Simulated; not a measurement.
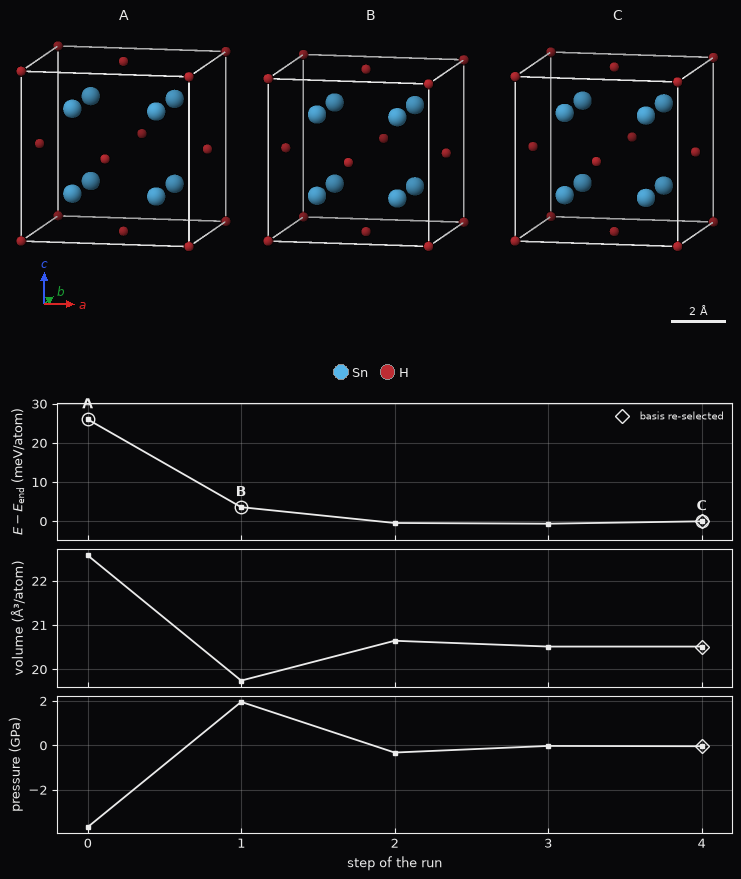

Frames of a relaxation of solid Sn2H (a generated structure, set up in Fm-3m), marked on the history of the run. A ball-and-stick model of the conventional cell (4 times the calculation's cell), seen slightly off an axis. Lengths and directions refer to the drawn axes.

Theory: DFT PBE, scalar-relativistic, plane waves, PAW. (plane-wave cutoff 420 eV; k-point mesh 12 × 12 × 12; occupations gaussian; smearing width 0.1 eV; no spin polarisation; cell and atoms relaxed; force threshold 0.01 eV/Å; at most 80 steps)

What happens along the run?

Answer. Over 3 accepted moves (4 points after the start) the energy falls by 26.0 meV per atom. All forces vanish by symmetry, so only the cell relaxes. The pressure goes from −3.67 to −0.04 GPa. The SCF was repeated once at an unchanged geometry on a basis and grid sized afresh for the cell, which shifted the energy by 0.6 meV per atom at most. No atom moves by more than 0.005 Å relative to the cell. Cell: a = b = c 6.471 → 6.267 Å (−3.1 %). Volume −9.1 %. The space group stays Fm-3m (No. 225). The run took 30 s on 1 thread of Intel(R) Xeon(R) Processor @ 2.70GHz (shared host), peak memory 0.42 GiB. Energy changes below include the shifts from bases selected anew. From step 0 to 1: volume −12.5 %, energy −22.4 meV per atom. From step 1 to 4: volume +3.9 %, energy −3.6 meV per atom.
